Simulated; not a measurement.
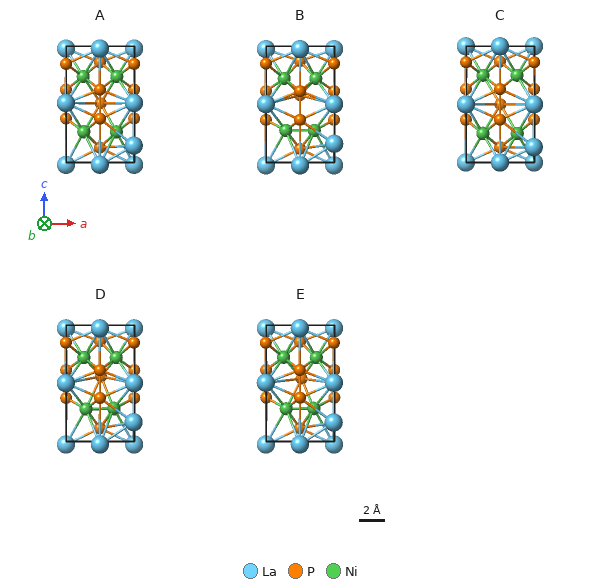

5 geometries from one relaxation of a defect cell of composition LaNi2P2, in shuffled order. A ball-and-stick model of the cell of the calculation (origin shifted), seen along the b axis.

Atoms near the defect were shaken at random by about 0.03 Å in each direction, so part of the fall in energy undoes that.

Computed with DFT PBE, scalar-relativistic, plane waves, PAW. Settings: plane-wave cutoff 420 eV; k-point mesh 4 × 4 × 2; occupations gaussian; smearing width 0.05 eV; mesh shifted by (0.5, 0.5, 0.5); no spin polarisation; atoms relaxed in a fixed cell; force threshold 0.03 eV/Å; at most 40 steps.

### Put them in the order of the run, from the start to the converged end.

C, A, E, D, B. They are steps 0, 1, 3, 4, 10, at +4.483 eV per cell of the calculation, +2.391 eV per cell of the calculation, +0.529 eV per cell of the calculation, +0.241 eV per cell of the calculation relative to the last. After 9 accepted moves (10 points after the start) the energy has fallen by 4.483 eV per cell of the calculation. The largest force component goes from 2.5 to 0.028 eV/Å. 1 step only repeated the SCF at the same geometry. The atom that moves furthest is a P atom (0.78 Å along +c). By element the largest moves are P 0.78 Å, Ni 0.43 Å, La 0.28 Å. The cell doesn't change. Among the contacts that change: Ni–P 3.181 → 2.316 Å, Ni–P 3.148 → 2.318 Å, Ni–P 3.103 → 2.318 Å, P–P 3.563 → 2.841 Å. New near contacts form, among them: Ni–Ni (2.86 → 2.38 Å), Ni–P (3.10 → 2.32 Å), Ni–P (3.14 → 2.32 Å), Ni–P (3.15 → 2.32 Å).

Limits of the set-up: the periodic images lie only 5.7 Å apart, so the values are limited by the cell's size; an element that often carries a moment was run without spin polarisation.

Run time: the PBE relaxation behind this (20 atoms in its input) took 1.7 min (wall time) on 8 threads of Intel Xeon 6975P-C (Granite Rapids), with a peak memory of 2.1 GiB. The command was `dft run input.yaml --threads 8 --pin off --max-ram 14336MiB --backend cpu --events-out ev --progress --plain --runs-dir out`. The host was shared, and the program was a development build.
